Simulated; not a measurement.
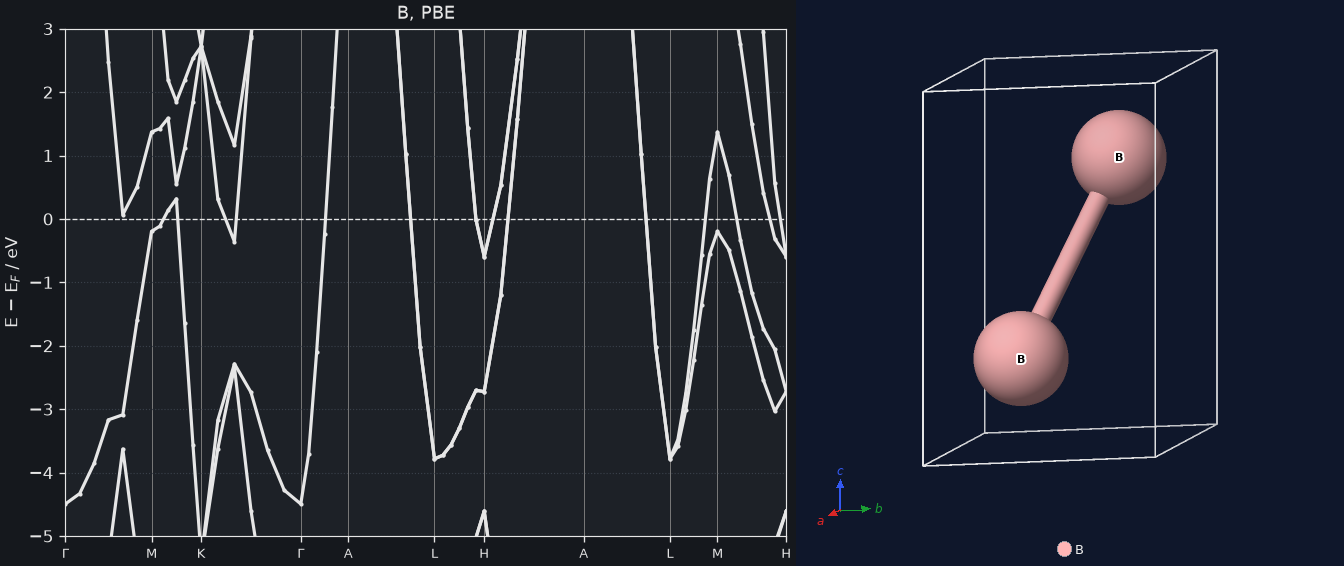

Band structure, beside the structure. Energies are counted from the Fermi level. The path runs straight from each named point to the next. The path has few k points, so lines between them are rough.

Structure: B, space group P6_3/mmc, 2 atoms in the cell; a = 2.22 Å, b = 2.22 Å, c = 3.49 Å, α = 90.00°, β = 90.00°, γ = 60.00°.

Level of theory: DFT with PBE, PAW plane waves, no spin polarisation, 17×17×10 k mesh, 420 eV cutoff.

Is there a gap at the Fermi level?

A metal: bands cross the Fermi level along this path.

The structure was built from a prototype or by substitution, so it need not be a known phase. The cell is at −34 GPa in this functional.

Run time: the run behind this (2 atoms in its input, 3 SCF iterations) needed 12 s of wall time on one thread (processor not recorded). The program was a development build.
